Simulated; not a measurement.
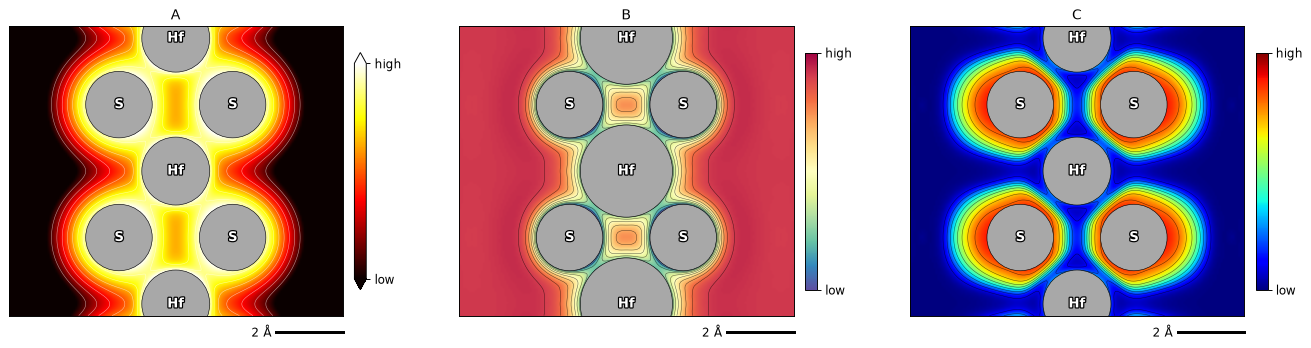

Ba₂HfS₄: 3 fields on the (010) plane of the conventional cell, with unlabelled colour scales. Grey discs cover the atomic cores.

Space group Cmmm; a cell that goes back to a database of computed crystals (as listed there, or changed since), not necessarily the ambient phase; started from the Li2MnBr4-65 prototype, which need not be the ambient phase.

The calculation used an electronic-structure code, DFT, r2SCAN+rVV10, plane waves, PAW.

Which field does each panel show? The fields are: electron localisation function, electrostatic potential energy of an electron and valence pseudo-density.

Answer. Panel A: valence pseudo-density. Panel B: electrostatic potential energy of an electron (low next to the atoms, rising into the space between them). Panel C: electron localisation function. From the grid: Hf–S (2.62 Å): ρ is about 0.41 e/Å³ halfway; the ELF peaks at about 0.85 in the valence shell of S, 0.9 Å from its nucleus, and is about 0.45 at the midpoint.

Cost: the r2SCAN+rVV10 single point behind this (7 atoms in its input) took 33 s on 2 threads of AMD EPYC 7R13 (Zen 3), with a peak memory of 1.5 GiB. The host was shared, and the program was a development build.
